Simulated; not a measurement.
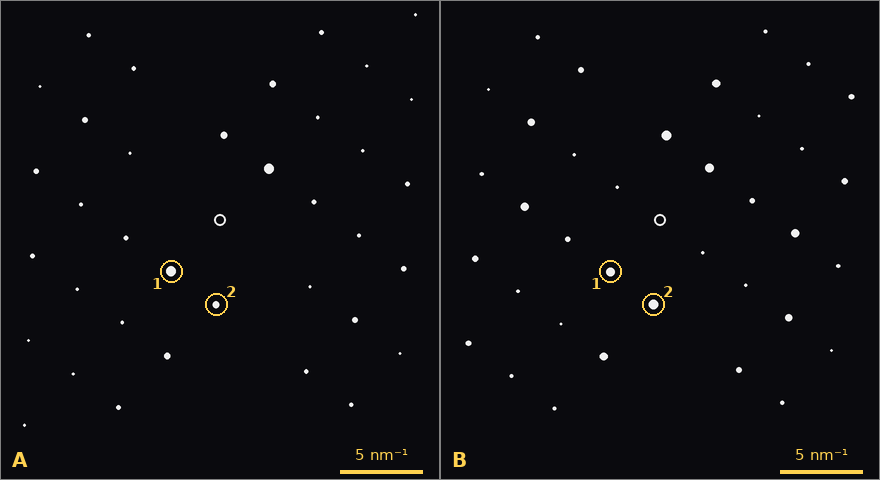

Kinematic electron diffraction patterns (200 kV, B = 0.5 Å², same scale) along [101] of the run's own cell, for the start and the end of one relaxation of SiC with the program, DFT PBE, scalar-relativistic, plane waves, PAW. k mesh 16×16×18. The start is a generated model structure, and the relaxation ends in the nearest stationary point of its symmetry, not necessarily the ground state. Spot 1 is -1 1 1 and spot 2 is -1 0 1 in both.

Start structure:

```
Si C
1.0
     1.57060   -5.58235    0.00000
     1.57060    5.58235    0.00000
     0.00000    0.00000    2.48415
Si C
2 2
Direct
  0.83231 0.16769 0.25000
  0.16769 0.83231 0.75000
  0.53075 0.46925 0.25000
  0.46925 0.53075 0.75000
```

**Which pattern belongs to the start structure, and which to the relaxed one?**

B is the start: its cell gives d(1) = 2.270 Å, d(2) = 1.919 Å and an angle of 39.1°. A is the relaxed structure, with d(1) = 2.300 Å (+1.3 %), d(2) = 1.922 Å (+0.1 %) and 41.0°.

**Name reflections whose intensity changes strongly on relaxation.**

1 -3 -1 goes from 41 to 0.99 % of the strongest spot; 1 0 -1 goes from 100 to 23 % of the strongest spot; 1 2 -1 goes from 11 to 2.5 % of the strongest spot.

**What did the relaxation do to the structure and the energy?**

The volume changed by -6.9 % to 10.14 Å³ an atom; with the mean shift removed, the atoms moved by up to 0.73 Å relative to the cell; the space group stayed Cmcm (No. 63); the free energy fell by 710 meV an atom. Relaxed cell: a = 5.444 Å, b = 5.444 Å, c = 2.561 Å, α = 90.00°, β = 90.00°, γ = 147.70°.

Cost: the PBE cell relaxation behind this (4 atoms in its input) took 15 min on one thread of Arm Neoverse V1, with a peak memory of 0.66 GiB. Command: `dft run input.yaml --threads 1 --pin off --max-ram 2560MiB --backend cpu --events-out ev --progress --plain --runs-dir out`. The host was shared, and the program was a development build.
